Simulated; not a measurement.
**What a change does: single-point calculation on TiS2**

System: TiS2 (P-3m1, 3 atoms in the cell).
Method of the first run: DFT, PBE, plane waves, PAW, spin-orbit coupling.

The structure was built on a prototype by a generator; it need not be a known phase. Text and figures count atoms from 1; the logs count them from 0 in places.

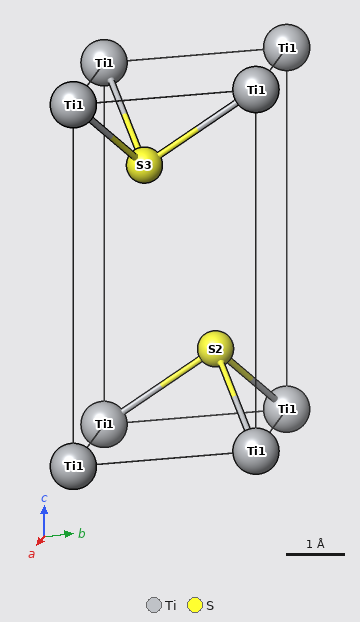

The structure (ball-and-stick view of the cell of the calculation, seen at an oblique angle; atoms are numbered from 1 in the order of the input). An atom can appear more than once, as a periodic image. Near neighbours in the periodic cell (some may lie outside the picture): Ti has 6 S at 2.43 Å; S has 3 Ti at 2.43 Å.

Input file, the first run:
```yaml
crystal:
  lattice:
    - [3.412968738737, -2.886750455762e-11, 0.0]
    - [-1.706484369343, 2.955717630083, 0.0]
    - [0.0, 0.0, 6.4679174893]
  atoms:
    - { symbol: Ti, position: [0.0, 0.0, 0.0] }
    - { symbol: S, position: [0.3333333333333, 0.6666666666667, 0.2196364634] }
    - { symbol: S, position: [0.6666666666667, 0.3333333333333, 0.7803635366] }
basis:
  ecutwfc: 420
  ecutrho_ratio: 4
kpoints:
  mp_grid: { grid: [12, 12, 6] }
hamiltonian:
  xc: pbe
scf:
  occupations: { method: tetrahedron_uncorrected }
output:
  forces: true
  stress: true
magnetization:
  noncollinear: true
  spin_orbit: true
```

Launched with:
```bash
dft run input.yaml --threads 4 --pin off --max-ram 7168MiB --backend cpu --events-out ev --progress --plain --runs-dir out
```

Hardware: 4 threads of Arm Neoverse V2, 24 GiB of memory available, shared host.

Output, shortened to warnings, some set-up lines, iterations and results (the first run):
```
Basis set: ecut = 420 eV, 1305 PW (Γ), exchange–correlation on 48×48×90 points (8 copies of the dense FFT grid, shifted against one another)
Symmetry: 12 space group operations + 12 with time reversal
k-points: 100 of 864
Initial density: superposition of atomic densities (chi_scale 0.1, normalization cell, long waves kept (reshape's long-wave potential 0.13 eV rms))
[...]
SCF iter   1: F=—  HF=-4309.309869 eV  |F-HF|=—  |Δ(HF+E_count)|=         —  Δρ=7.34e-2  dr2=1.16e1  dr2_m=0.00e0 (ungated)  ethr=3.10e-3  |M|=0.00e0 ∫|m|=0.00e0 μB  …
SCF iter   2: F=—  HF=-4308.434362 eV  |F-HF|=—  |Δ(HF+E_count)|=   8.76e-1  Δρ=3.68e-2  dr2=2.36e0  dr2_m=0.00e0 (ungated)  ethr=3.10e-3  |M|=0.00e0 ∫|m|=0.00e0 μB  …
SCF iter   3: F=—  HF=-4307.840866 eV  |F-HF|=—  |Δ(HF+E_count)|=   5.93e-1  Δρ=2.08e-2  dr2=3.29e-1  dr2_m=0.00e0 (ungated)  ethr=3.10e-3  |M|=0.00e0 ∫|m|=0.00e0 μB  …
SCF iter   4: F=—  HF=-4307.782335 eV  |F-HF|=—  |Δ(HF+E_count)|=   5.85e-2  Δρ=1.13e-2  dr2=6.50e-2  dr2_m=0.00e0 (ungated)  ethr=1.37e-3  |M|=0.00e0 ∫|m|=0.00e0 μB  …
SCF iter   5: F=—  HF=-4307.782022 eV  |F-HF|=—  |Δ(HF+E_count)|=   3.13e-4  Δρ=1.92e-3  dr2=1.57e-3  dr2_m=0.00e0 (ungated)  ethr=2.71e-4  |M|=0.00e0 ∫|m|=0.00e0 μB  …
SCF iter   6: F=—  HF=-4307.782350 eV  |F-HF|=—  |Δ(HF+E_count)|=   3.28e-4  Δρ=3.33e-4  dr2=1.02e-4  dr2_m=0.00e0 (ungated)  ethr=6.54e-6  |M|=0.00e0 ∫|m|=0.00e0 μB  …
SCF iter   7: F=—  HF=-4307.782348 eV  |F-HF|=—  |Δ(HF+E_count)|=   2.10e-6  Δρ=5.90e-5  dr2=2.20e-6  dr2_m=0.00e0 (ungated)  ethr=4.24e-7  |M|=0.00e0 ∫|m|=0.00e0 μB  …
SCF iter   8: F=—  HF=-4307.782347 eV  |F-HF|=—  |Δ(HF+E_count)|=   3.33e-7  Δρ=9.79e-6  dr2=7.84e-8  dr2_m=0.00e0 (ungated)  ethr=4.17e-10  |M|=0.00e0 ∫|m|=0.00e0 μB  …
SCF iter   9: F=-4307.782347 eV  HF=-4307.782347 eV  |F-HF|=1.40e-8  |Δ(HF+E_count)|=   9.61e-9  Δρ=3.87e-6  dr2=1.59e-8  dr2_m=0.00e0 (ungated)  ethr=3.27e-10  |M|=0.00e0 …
SCF 1 converged in 9 iterations: F = -4307.782347 eV  dr2 = 1.59e-8
SCF converged after 9 iterations
Magnetization: |M| = 0.0000 μB,  M = (+0.0000, +0.0000, +0.0000) μB
Absolute magnetization: 0.0000 μB (∫|m|)
  site 0: m = (+0.0000, +0.0000, +0.0000) μB, |m| = 0.0000 μB  (R = 1.00 Å)
  site 1: m = (+0.0000, +0.0000, +0.0000) μB, |m| = 0.0000 μB  (R = 1.00 Å)
  site 2: m = (+0.0000, +0.0000, +0.0000) μB, |m| = 0.0000 μB  (R = 1.00 Å)
Free energy (F): -4307.782347 eV
Harris-Foulkes:  -4307.782347 eV  (|F-HF|=1.40e-8)
Internal energy: -4307.782347 eV  (E = F + TS)
E sigma→0 (E₀):  -4307.782347 eV
Fermi energy:    6.183743 eV
--- Per-component energies (eV) ---
  E_band       = -254.077824
  E_kinetic    = 484.698909
  E_local      = -1980.472284  (includes V_loc(G=0)·N_el)
  E_nonlocal   = 62.594085
  E_hartree    = 827.456721
  E_xc         = -292.190356
  E_vxc        = -297.422964  (∫ρ·V_xc dr)
  E_paw        = -2246.812852  (= ΣΔE_a)
  E_vpaw       = -178.394759  (= ΣTr[D̂ρ^β])
  E_aug_tail   = 0.000135  (compensation charges beyond the density's cutoff)
  E_ewald      = -1163.056706
  E_smearing   = 0.000000  (= −TS)
  E_closure    = 0.000000  (closes the sum)
  Σ components = -4307.782347   (vs F -4307.782347, Δ=0.00e0)
--- Forces (eV/Å), atoms counted from 1 ---
  atom   1  Ti     0.00000000     0.00000000     0.00000000
  atom   2  S     -0.00000000     0.00000000    -0.02431255
  atom   3  S      0.00000000    -0.00000000     0.02431255
  max |Σ_I F_I| component: 4.63e-18 eV/Å
--- Stress (GPa, compression-positive) ---
        0.189541      -0.000000       0.000000
       -0.000000       0.189541      -0.000000
        0.000000      -0.000000      -0.109214
  P = ⅓ Tr σ = 0.0900 GPa (0.900 kbar)
```

The input of the second run differs as follows (lines with − go, lines with + come):
```diff
-  occupations: { method: tetrahedron_uncorrected }
+  occupations: { method: fixed }
+  max_iter: 50
```

How does the second run compare with the first run?

The energy doesn't change within 0.01 meV per atom. The SCF takes 10 iterations against 9. On the same kind of shared host the second run took about 1.6 times as long.

Output, shortened to warnings, some set-up lines, iterations and results (the second run):
```
Basis set: ecut = 420 eV, 1305 PW (Γ), exchange–correlation on 48×48×90 points (8 copies of the dense FFT grid, shifted against one another)
Symmetry: 12 space group operations + 12 with time reversal
k-points: 100 of 864
Initial density: superposition of atomic densities (chi_scale 0.1, normalization cell, long waves kept (reshape's long-wave potential 0.13 eV rms))
[...]
SCF iter   1: F=—  HF=-4309.308792 eV  |F-HF|=—  |Δ(HF+E_count)|=         —  Δρ=7.27e-2  dr2=1.13e1  dr2_m=0.00e0 (ungated)  ethr=3.10e-3  |M|=0.00e0 ∫|m|=0.00e0 μB  …
SCF iter   2: F=—  HF=-4309.836304 eV  |F-HF|=—  |Δ(HF+E_count)|=   5.28e-1  Δρ=9.25e-2  dr2=1.15e1  dr2_m=0.00e0 (ungated)  ethr=3.10e-3  |M|=0.00e0 ∫|m|=0.00e0 μB  …
SCF iter   3: F=—  HF=-4307.885438 eV  |F-HF|=—  |Δ(HF+E_count)|=    1.95e0  Δρ=3.14e-2  dr2=7.15e-1  dr2_m=0.00e0 (ungated)  ethr=3.10e-3  |M|=0.00e0 ∫|m|=0.00e0 μB  …
SCF iter   4: F=—  HF=-4308.262040 eV  |F-HF|=—  |Δ(HF+E_count)|=   3.77e-1  Δρ=6.26e-2  dr2=4.84e0  dr2_m=0.00e0 (ungated)  ethr=2.98e-3  |M|=0.00e0 ∫|m|=0.00e0 μB  …
SCF iter   5: F=—  HF=-4307.781251 eV  |F-HF|=—  |Δ(HF+E_count)|=   4.81e-1  Δρ=5.32e-3  dr2=1.13e-2  dr2_m=0.00e0 (ungated)  ethr=2.98e-3  |M|=0.00e0 ∫|m|=0.00e0 μB  …
SCF iter   6: F=—  HF=-4307.784489 eV  |F-HF|=—  |Δ(HF+E_count)|=   3.24e-3  Δρ=3.91e-3  dr2=1.69e-2  dr2_m=0.00e0 (ungated)  ethr=4.72e-5  |M|=0.00e0 ∫|m|=0.00e0 μB  …
SCF iter   7: F=—  HF=-4307.782381 eV  |F-HF|=—  |Δ(HF+E_count)|=   2.11e-3  Δρ=5.62e-4  dr2=3.40e-4  dr2_m=0.00e0 (ungated)  ethr=4.72e-5  |M|=0.00e0 ∫|m|=0.00e0 μB  …
SCF iter   8: F=—  HF=-4307.782354 eV  |F-HF|=—  |Δ(HF+E_count)|=   2.71e-5  Δρ=2.60e-4  dr2=7.02e-5  dr2_m=0.00e0 (ungated)  ethr=1.42e-6  |M|=0.00e0 ∫|m|=0.00e0 μB  …
SCF iter   9: F=—  HF=-4307.782345 eV  |F-HF|=—  |Δ(HF+E_count)|=   9.47e-6  Δρ=1.23e-4  dr2=1.69e-5  dr2_m=0.00e0 (ungated)  ethr=2.93e-7  |M|=0.00e0 ∫|m|=0.00e0 μB  …
SCF iter  10: F=-4307.782343 eV  HF=-4307.782343 eV  |F-HF|=3.97e-8  |Δ(HF+E_count)|=   2.18e-6  Δρ=6.56e-6  dr2=4.48e-8  dr2_m=0.00e0 (ungated)  ethr=4.17e-10  |M|=0.00e0 …
SCF 1 converged in 10 iterations: F = -4307.782343 eV  dr2 = 4.48e-8
SCF converged after 10 iterations
Magnetization: |M| = 0.0000 μB,  M = (+0.0000, +0.0000, +0.0000) μB
Absolute magnetization: 0.0000 μB (∫|m|)
  site 0: m = (+0.0000, +0.0000, +0.0000) μB, |m| = 0.0000 μB  (R = 1.00 Å)
  site 1: m = (+0.0000, +0.0000, +0.0000) μB, |m| = 0.0000 μB  (R = 1.00 Å)
  site 2: m = (+0.0000, +0.0000, +0.0000) μB, |m| = 0.0000 μB  (R = 1.00 Å)
Free energy (F): -4307.782343 eV
Harris-Foulkes:  -4307.782343 eV  (|F-HF|=3.97e-8)
Internal energy: -4307.782343 eV  (E = F + TS)
E sigma→0 (E₀):  -4307.782343 eV
Fermi energy:    6.231891 eV
--- Per-component energies (eV) ---
  E_band       = -254.081080
  E_kinetic    = 484.699885
  E_local      = -1980.485358  (includes V_loc(G=0)·N_el)
  E_nonlocal   = 62.595341
  E_hartree    = 827.468399
  E_xc         = -292.189978
  E_vxc        = -297.422499  (∫ρ·V_xc dr)
  E_paw        = -2246.814062  (= ΣΔE_a)
  E_vpaw       = -178.395513  (= ΣTr[D̂ρ^β])
  E_aug_tail   = 0.000135  (compensation charges beyond the density's cutoff)
  E_ewald      = -1163.056706
  E_smearing   = -0.000000  (= −TS)
  E_closure    = 0.000000  (closes the sum)
  Σ components = -4307.782343   (vs F -4307.782343, Δ=0.00e0)
--- Forces (eV/Å), atoms counted from 1 ---
  atom   1  Ti    -0.00000000    -0.00000000     0.00000000
  atom   2  S     -0.00000000     0.00000000    -0.02469527
  atom   3  S      0.00000000    -0.00000000     0.02469527
  max |Σ_I F_I| component: 3.47e-18 eV/Å
--- Stress (GPa, compression-positive) ---
        0.191364      -0.000000       0.000000
       -0.000000       0.191364      -0.000000
        0.000000      -0.000000      -0.111324
  P = ⅓ Tr σ = 0.0905 GPa (0.905 kbar)
```

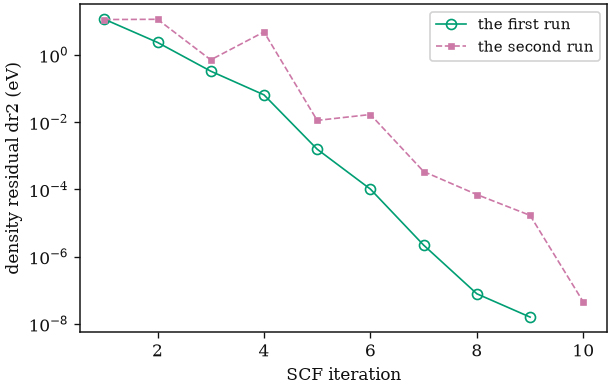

Convergence of the two runs: density residual dr2 against the SCF iteration. The first run takes 9 iterations in all, and the second run takes 10.

The two runs side by side:

```csv
quantity,the first run,the second run
outcome,converged,converged
free energy per atom (eV),−1435.9274,−1435.9274
net moment of the cell (μB),0.00,0.00
absolute moment of the cell (μB),0.00,0.00
pressure (GPa),0.09,0.09
largest force (eV/Å),0.024,0.025
SCF iterations,9,10
irreducible k-points,100,100
plane waves at Γ,1305,1305
wall time (shared host),9 s,14 s
```

For the second run: This input holds a deliberate fault: fixed occupations whatever the gap (`scf.occupations`). It hardly changed the energy here: the run converged to that of the sound run within 1 meV per atom. Warnings: filled and empty bands overlap.
